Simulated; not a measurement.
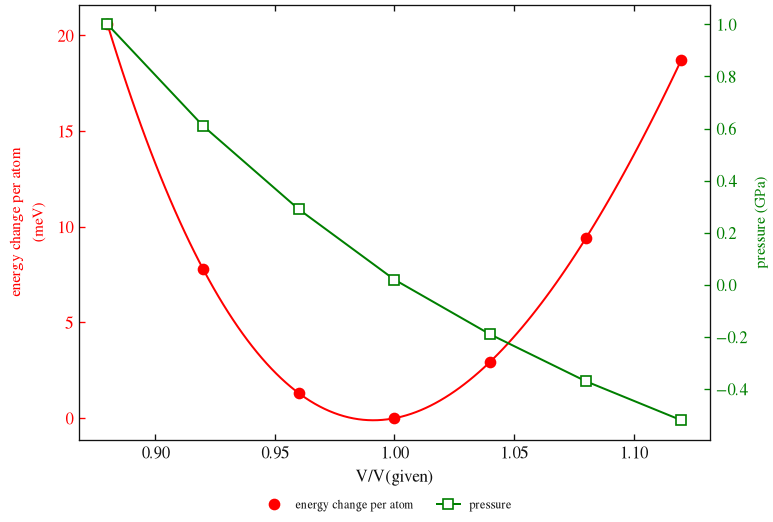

Plotted: energy change per atom and pressure against V/V(given) for Ba, space group Pm-3m (No. 221).

Starting cell:
```xyz
1
Lattice="4.0716 0.0000 0.0000 0.0000 4.0716 0.0000 0.0000 0.0000 4.0716" Properties=species:S:1:pos:R:3 pbc="T T T"
Ba    0.0000    0.0000    0.0000
```

Computed with an electronic-structure code: plane-wave DFT, scalar-relativistic PAW made under PBE with cores redone for the functional, no dispersion; the given relaxed cell is scaled uniformly, energy at zero smearing counts from the unscaled cell, pressure at the given Fermi-Dirac smearing is positive in compression. Level: RPBE, no spin polarisation.

- wave cutoff: 420 eV
- smearing width: 0.1 eV
- k mesh: 9×9×9

V(given) is 67.50 Å³/atom; the printed pressures vanish at a volume slightly off the minimum of the energy fit, as a finite basis (Pulay stress) and smearing make them.

**Give the fitted equation-of-state parameters.**

A third-order Birch–Murnaghan fit gives V0 = 66.90 Å³/atom, B0 = 6.51 GPa and B′ = 3.8.

**What does the pressure do across the range?**

It falls from 1.00 GPa at V/V(given) 0.88 to −0.52 GPa at 1.12, and changes sign near 1.00.

Run times: 7 timed runs behind this (RPBE equation of state) took 0.69 to 1 s of wall time each (median 0.77 s), on 2 threads of Arm Neoverse V2. The hosts were shared, so the times are rough. The program was a development build.
